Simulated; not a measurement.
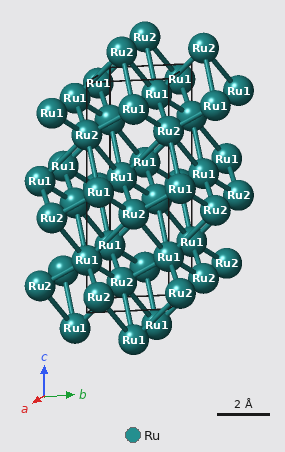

Starting structure of a crystal of Ru (built on the grey arsenic (A7)_166 type) (coarse preliminary run). The picture is a ball-and-stick view of the conventional cell (3 times the calculation's cell), seen slightly off an axis. Lengths and directions refer to the drawn axes.

Case: grey arsenic (A7) type (R-3m, No. 166).

All numbers below come from an electronic-structure code, DFT PBEsol, scalar-relativistic, plane waves, PAW.

Input file:
```yaml
crystal:
  lattice:
    - [1.6398700866, 0.9467794359, 3.0409424665]
    - [-1.6398700866, 0.9467794359, 3.0409424665]
    - [0.0, -1.8935588719, 3.0409424665]
  atoms:
    - { symbol: Ru, position: [0.22754, 0.22754, 0.22754] }
    - { symbol: Ru, position: [0.77246, 0.77246, 0.77246] }
basis:
  ecutwfc: 420
kpoints:
  mp_grid: { grid: [6, 6, 6] }
hamiltonian:
  xc: pbesol
scf:
  occupations: { method: gaussian, width: 0.1 }
  lower_state_search: "off"
output:
  forces: true
  stress: true
  eigenvalues: true
relax:
  adjacent_minimum: "off"
  f_tol: 0.04
  max_steps: 70
  cell: { stress_tol: 0.4 }
```

### Predict the outcome.

The largest moves relative to the cell, 0.098 Å, are those of Ru1 and Ru2. Ru1 goes along +c. Cell: a = b 3.280 → 3.637 Å (+10.9 %), c 9.123 → 8.026 Å (−12.0 %). Volume +8.2 %. Among the contacts that change: Ru1–Ru2 2.195 → 2.406 Å, Ru1–Ru2 (another image) 2.704 → 2.581 Å. Bond angles that change, for instance: Ru2–Ru1–Ru2 74.7° → 89.6°, Ru2–Ru1–Ru2 164.8° → 173.6°, Ru2–Ru1–Ru2 93.4° → 85.9°. The space group stays R-3m (No. 166). After 9 accepted moves (15 points after the start) the energy has fallen by 427 meV per atom. Largest force component: 3.6 eV/Å at the start, 0.00066 eV/Å at the end. Pressure: 48.31 GPa at the start and 0.11 GPa at the end. The line search rejected the trial steps at points 5, 7, 9, 11 of the run, counted from 0. At 2 points the geometry stayed and the basis and grid were re-selected for the new cell (energy shift of 5.2 meV per atom at most each time). The run took roughly 19 core-seconds on a shared host.

The structure at the end:

```xyz
2
Lattice="1.8187 1.0500 2.6753 -1.8187 1.0500 2.6753 0.0000 -2.1000 2.6753" Properties=species:S:1:pos:R:3 pbc="T T T"
Ru    0.0000    0.0000    1.9247
Ru    0.0000    0.0000    6.1013
```

After the run, drawn alike:

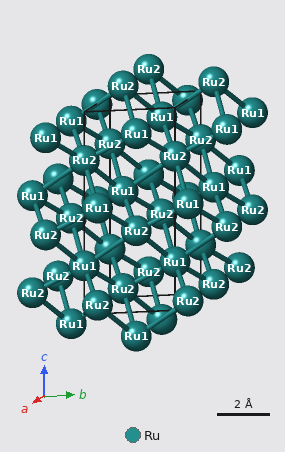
